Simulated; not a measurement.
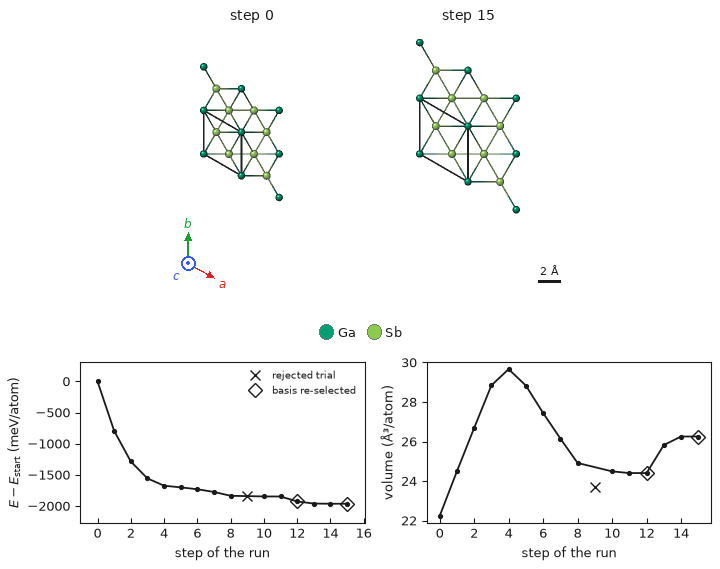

First and last geometry of a relaxation of crystalline GaSb₂ (a generated structure, set up in P6/mmm) (coarse preliminary run), with the history of the run. A ball-and-stick model of the cell of the calculation, repeated 2 × 2 × 1 with one cell outlined, seen along the c axis.

These are results of DFT PBE, scalar-relativistic, plane waves, PAW, not measurements.

The input:
```yaml
crystal:
  lattice:
    - [4.11136979, 0.0, 0.0]
    - [-2.0556849, 3.56055068, 0.0]
    - [0.0, 0.0, 4.55654986]
  atoms:
    - { symbol: Ga, position: [0.0, 0.0, 0.0] }
    - { symbol: Sb, position: [0.33333333, 0.66666667, 0.5] }
    - { symbol: Sb, position: [0.66666667, 0.33333333, 0.5] }
basis:
  ecutwfc: 420
kpoints:
  mp_grid: { grid: [6, 6, 4] }
hamiltonian:
  xc: pbe
scf:
  occupations: { method: gaussian, width: 0.1 }
  lower_state_search: "off"
output:
  forces: true
  stress: true
  eigenvalues: true
relax:
  adjacent_minimum: "off"
  f_tol: 0.04
  max_steps: 70
  cell: { stress_tol: 0.4 }
```

Launched with:
```bash
dft run input.yaml --threads 1 --pin off --max-ram 2048MiB --backend cpu --events-out ev --progress --plain --runs-dir out
```

Read the history and describe the run.

It converged. The energy falls by 1964 meV per atom in 12 accepted moves (15 points after the start). All forces vanish by symmetry, so only the cell relaxes. The pressure goes from 47.80 to −0.06 GPa. The line search rejected the trial step at point 9 of the run, counted from 0. At 2 points the geometry stayed and the basis and grid were re-selected for the new cell (energy shift of 79.3 meV per atom at most each time). No atom moves by more than 0.005 Å relative to the cell. The drawn cell changes as follows: a = b 4.111 → 5.261 Å (+28.0 %), c 4.557 → 3.286 Å (−27.9 %); the volume changes by +18.1 %. Some distances before and after: Sb2–Sb3 2.374 → 3.037 Å, Ga1–Sb2 3.290 → 3.453 Å. The space group stays P6/mmm (No. 191). The run took 34 s on 1 thread of Arm Neoverse V2 (shared host), peak memory 0.36 GiB.
